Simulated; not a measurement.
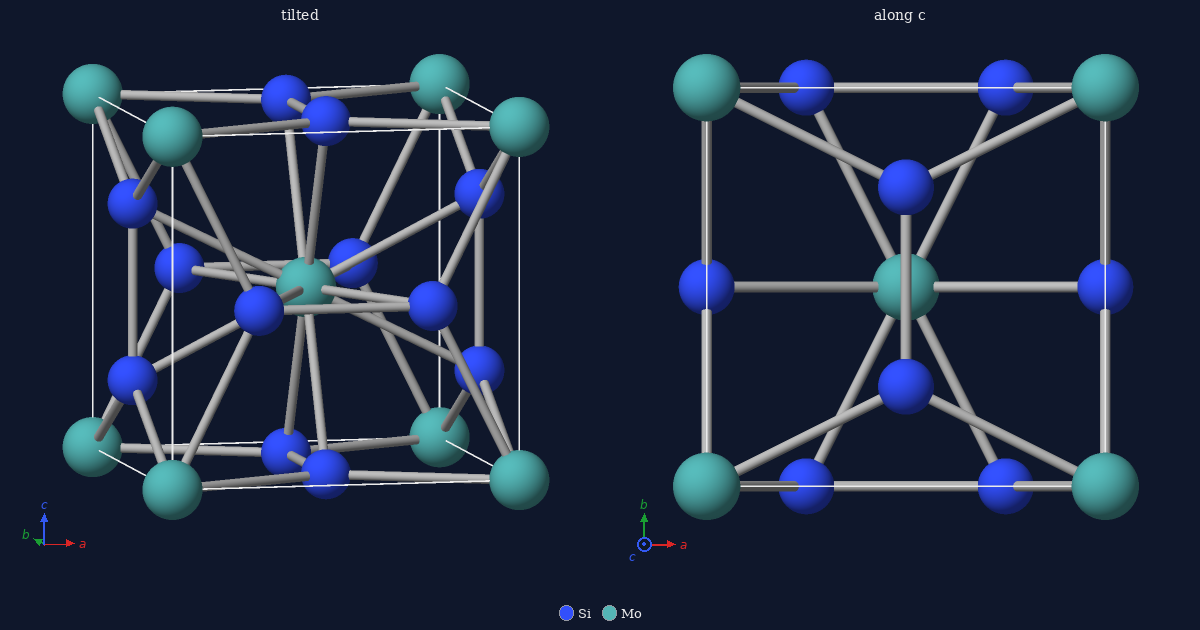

Ball-and-stick representation of a periodic structure, projected slightly off an axis and along the c axis. Atoms at the boundary of the conventional unit cell (the box) are drawn once for each face, edge or corner they touch. Cell: a = 4.81 Å, b = 4.81 Å, c = 4.81 Å, α = 90.00°, β = 90.00°, γ = 90.00°.

It goes back to a structure type filled with these elements by a generator (whether the compound takes this form wasn't checked). Earlier steps of the study may have refined or changed the cell and positions. It was run through an electronic-structure code as a DFT input.

Question: What structure is drawn here?

Answer: The compound is Si₃Mo. The structure has Pm-3n (No. 223) symmetry and a primitive cubic lattice. The prototype is Cr₃Si (A15) type. Content of the cell: 6 Si, 2 Mo (Z = 2). Si is surrounded by four Mo and two Si (about 2.7 Å to Mo, 2.4 Å to Si). About every Mo there are twelve Si at about 2.7 Å. The bonds build a three-dimensional framework.

Electronic-structure method: unnamed code, DFT PBE, scalar-relativistic, plane waves, PAW. Parameters: plane waves up to 420 eV, an 8×8×8 grid in reciprocal space, Gaussian smearing of 0.1 eV, no spin polarisation.

Question: What is the band gap, if any?

Answer: No gap: in this calculation bands cross the Fermi level.

Question: What net charge does each kind of atom have (Bader)?

Answer: Si -0.04 e; Mo +0.11 e.

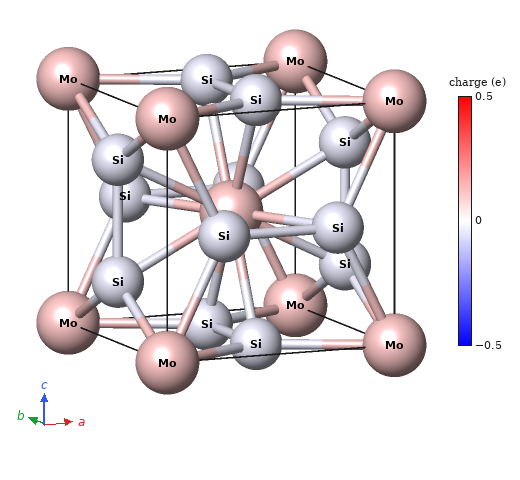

The atoms coloured by those charges. The run's cell of 8 atoms is drawn.

Question: Are forces and stress small enough to call this relaxed?

Answer: Yes. All forces vanish to within 0.01 eV/Å. The pressure is 0.0 GPa, close to zero.

Timing: the PBE single point behind this (8 atoms in its input) needed 89 s of wall time on one thread of Intel Xeon at 2.7 GHz, with a peak memory of 0.54 GiB. Launch command: `dft run input.yaml --threads 1 --pin off --max-ram 2560MiB --backend cpu --events-out ev --progress --plain --runs-dir out`. The host was shared with other jobs. The program was a development build.
